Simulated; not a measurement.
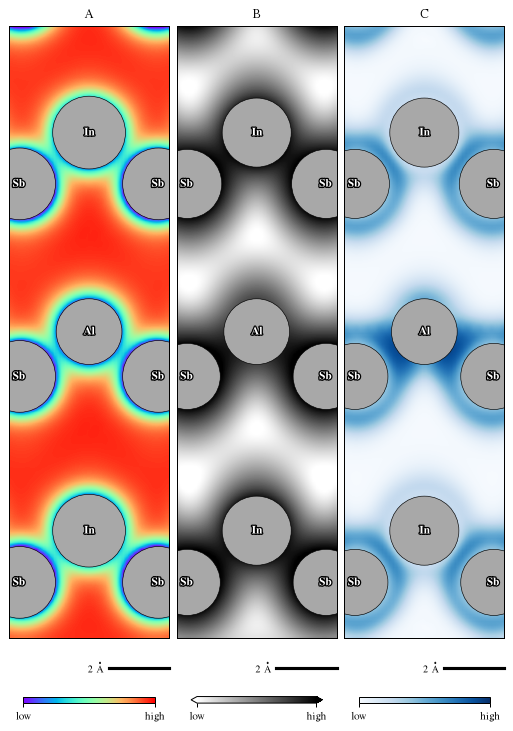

AlIn$_{2}$Sb$_{3}$: 3 fields on the (100) plane of the conventional cell, with unlabelled colour scales. Grey discs cover the atomic cores.

Space group I-4m2; a structure generated by program, which may or may not match a known phase; computed pressure about −3 GPa in this cell.

Method: DFT LDA, scalar-relativistic, plane waves, PAW.

```cif
data_structure
_symmetry_space_group_name_H-M 'P 1'
_symmetry_Int_Tables_number 1
_cell_length_a 4.5883
_cell_length_b 4.5883
_cell_length_c 19.5186
_cell_angle_alpha 90.000
_cell_angle_beta 90.000
_cell_angle_gamma 90.000
_cell_volume 410.91
loop_
_atom_site_label
_atom_site_type_symbol
_atom_site_fract_x
_atom_site_fract_y
_atom_site_fract_z
_atom_site_occupancy
Al1 Al 0.50000 0.50000 0.00000 1
Al2 Al 0.00000 0.00000 0.50000 1
In1 In 0.50000 0.50000 0.33677 1
In2 In 0.00000 0.00000 0.83677 1
In3 In 0.00000 0.00000 0.16323 1
In4 In 0.50000 0.50000 0.66323 1
Sb1 Sb 0.00000 0.50000 0.07575 1
Sb2 Sb 0.50000 0.00000 0.57575 1
Sb3 Sb 0.50000 0.00000 0.25000 1
Sb4 Sb 0.00000 0.50000 0.75000 1
Sb5 Sb 0.00000 0.50000 0.42425 1
Sb6 Sb 0.50000 0.00000 0.92425 1
```

> The panels show electron localisation function, electrostatic potential energy of an electron and valence pseudo-density in some order. Assign them.

Panel A: electrostatic potential energy of an electron (low next to the atoms, rising into the space between them). Panel B: valence pseudo-density. Panel C: electron localisation function. From the grid: Al–Sb (2.73 Å): ρ at the midpoint is about 0.37 e/Å³; the ELF peaks at about 0.90 between the atoms. In–Sb (2.85 Å): ρ is about 0.34 e/Å³ halfway; the ELF peaks at about 0.65 between the atoms.

Timing: the LDA single point behind this (6 atoms in its input) took 17 min of wall time on one thread of Intel Xeon at 2.5 GHz (Skylake/Cascade Lake), with a peak memory of 2 GiB. The command was `dft run input.yaml --threads 1 --pin off --max-ram 2560MiB --backend cpu --events-out ev --progress --plain --runs-dir out`. The host was shared, so the time is rough. The program was a development build.
